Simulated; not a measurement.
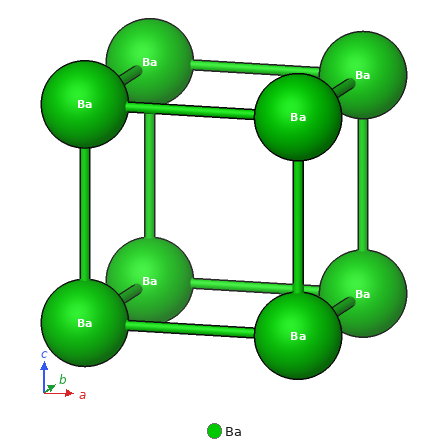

System: Ba, space group Pm-3m (No. 221). The picture shows the conventional cell.

Starting cell:
```yaml
crystal:
  lattice:
    - [3.90866, 0.00000, 0.00000]
    - [0.00000, 3.90866, 0.00000]
    - [0.00000, 0.00000, 3.90866]
  atoms:
    - { symbol: Ba, position: [0.00000, 0.00000, 0.00000] }
```

Calculation: plane-wave DFT, scalar-relativistic PAW made under PBE with cores redone for the functional, no dispersion; the given relaxed cell is scaled uniformly, energy at zero smearing counts from the unscaled cell, pressure at the given Fermi-Dirac smearing is positive in compression. Level: r2SCAN, no spin polarisation.

```tsv
setting	value
wave cutoff	500 eV
smearing width	0.1 eV
k mesh	9×9×9
```

V(given) is 59.72 Å³/atom.

What does the calculation give for the energy change per atom against V/V(given)? The V/V(given) takes the values 0.88, 0.92, 0.96, 1.00, 1.04, 1.08, 1.12.

A third-order Birch–Murnaghan fit gives V0 = 59.99 Å³/atom, B0 = 8.34 GPa. The energy change per atom is 28.35 meV at V/V(given) 0.88 and 17.85 meV at 1.12; the lowest computed point is at V/V(given) 1.00 (0.00 meV), in a single well.

| V/V(given) | energy change per atom (meV) |
| --- | --- |
| 0.88 | 28.35 |
| 0.92 | 12.43 |
| 0.96 | 3.25 |
| 1.00 | 0.00 |
| 1.04 | 1.87 |
| 1.08 | 8.06 |
| 1.12 | 17.85 |

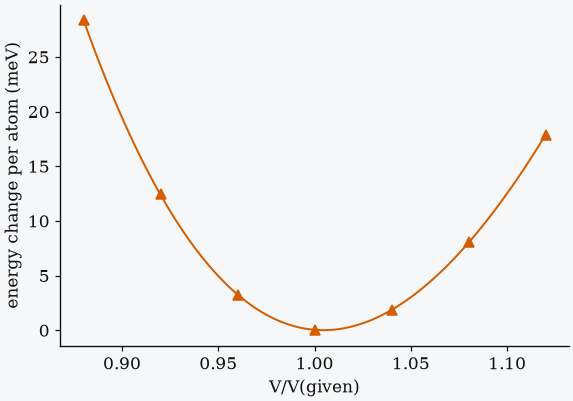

Time and hardware: 7 timed runs behind this (r2SCAN equation of state) took 5.4 to 8.2 s of wall time each (median 6.3 s), on one thread of Intel Xeon Platinum 8259CL (Skylake/Cascade Lake). Launch command: `dft run input.yaml --threads 1 --pin off --max-ram 3584MiB --backend cpu --events-out ev --progress --plain --runs-dir out`. The hosts were shared, and the program was a development build.
